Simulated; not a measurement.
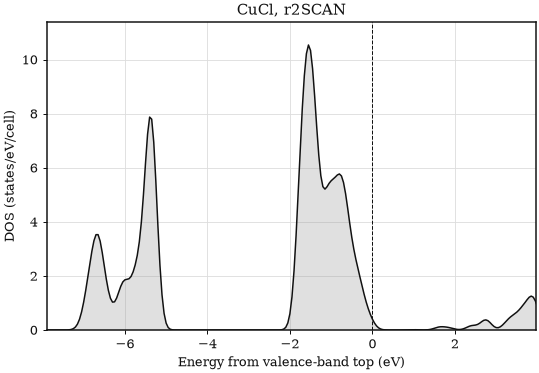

Density of states. Energies are counted from the top of the valence band. The curve is built from the levels of the k mesh with Gaussians 0.3 eV wide, which also blur the band edges.

System: CuCl, space group F-43m (No. 216), 2 atoms in the cell, zincblende type.

```yaml
crystal:
  lattice:
    - [0.00000, 2.67876, 2.67876]
    - [2.67876, 0.00000, 2.67876]
    - [2.67876, 2.67876, 0.00000]
  atoms:
    - { symbol: Cu, position: [0.00000, 0.00000, 0.00000] }
    - { symbol: Cl, position: [0.25000, 0.25000, 0.25000] }
```

DFT, r2SCAN, plane waves, PAW, no spin polarisation, 8×8×8 k mesh, 500 eV cutoff.

> Is there a gap at the Fermi level, and how wide?

There is a gap; over the k points computed it is 0.97 eV (direct among those points).

> How wide is the upper valence band?

The upper group of valence states starts about 1.8 eV under the valence-band top, with a gap beneath it; it holds about 10 electrons a cell.

Time and hardware: the r2SCAN single point behind this (2 atoms in its input) took 1.4 s of wall time on 4 threads of Arm Neoverse V2, with a peak memory of 0.43 GiB. The host was shared, and the program was a development build.
